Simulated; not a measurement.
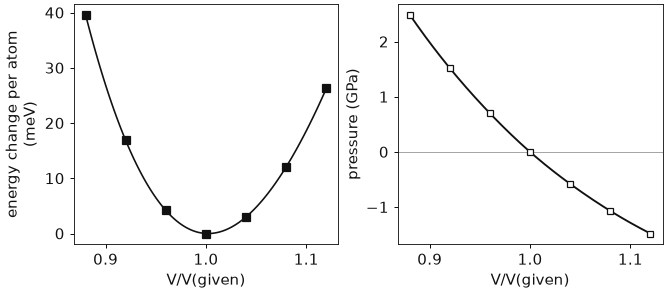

Plotted: energy change per atom and pressure against V/V(given) for Ca, space group P6/mmm (No. 191).

Cell as given: a = 6.387 Å, b = 6.387 Å, c = 3.820 Å, α = 90.00°, β = 90.00°, γ = 120.00°; 3 atoms.

Calculation: plane-wave DFT, scalar-relativistic PAW made under PBE with cores redone for the functional, no dispersion; the given relaxed cell is scaled uniformly, energy at zero smearing counts from the unscaled cell, pressure at the given Fermi-Dirac smearing is positive in compression. Level: RPBE, no spin polarisation.

wave cutoff 420 eV; smearing width 0.1 eV; k mesh 7×7×9.

V(given) is 44.98 Å³/atom.

How stiff is the solid, and where is its volume at rest?

Answer. A third-order Birch–Murnaghan fit gives V0 = 45.08 Å³/atom, B0 = 15.8 GPa and B′ = 3.2.

How does the pressure vary with V/V(given)?

Answer. It falls from 2.49 GPa at V/V(given) 0.88 to −1.48 GPa at 1.12, and changes sign near 1.00.

The computed values:

```
V/V(given)  energy change per atom (meV)  pressure (GPa)
      0.88                         39.64            2.49
      0.92                         16.89            1.52
      0.96                          4.18            0.70
      1.00                          0.00            0.00
      1.04                          3.02           -0.58
      1.08                         12.11           -1.07
      1.12                         26.28           -1.48
```

Time and hardware: 7 timed runs behind this (RPBE equation of state; inputs of 3 atoms) needed 1.1 to 2.1 s of wall time each (median 1.6 s), on 2 threads of Intel Xeon 6975P-C (Granite Rapids). Launch command: `dft run input.yaml --threads 2 --pin off --max-ram 5120MiB --backend cpu --events-out ev --progress --plain --runs-dir out`. The hosts were shared, so the times are rough. The program was a development build.
